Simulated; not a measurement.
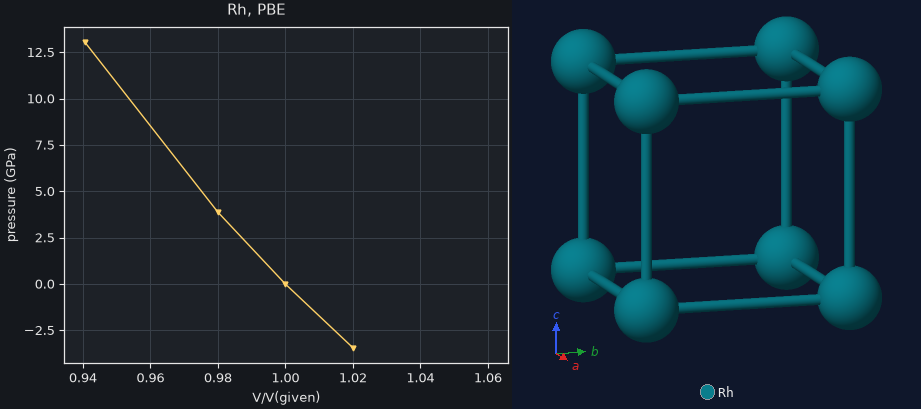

Plotted: pressure against V/V(given) for Rh, space group Pm-3m (No. 221). The conventional cell is drawn beside the plot.

Cell as given: a = 2.536 Å, b = 2.536 Å, c = 2.536 Å, α = 90.00°, β = 90.00°, γ = 90.00°; 1 atom.

Method: periodic Kohn-Sham DFT of a crystal at fixed atoms, scaled to the stated factor times the given cell; pressure positive in compression. Level: PBE.

- method: frozen-core PAW
- relativity: scalar
- k mesh: 14×14×14
- occupations: Fermi–Dirac
- smearing width: 0.08 eV
- wave cutoff: 420 eV
- PAW set: soft_2

V(given) is 16.31 Å³/atom.

The point at V/V(given) 1.060 is left out of the plot. What does the calculation give there?

```csv
V/V(given),pressure (GPa)
1.060,-9.2
```

Run times: 5 timed runs behind this took 1.4 to 4.3 s of wall time each (median 1.6 s), on one thread (processor not recorded). The program was a development build.
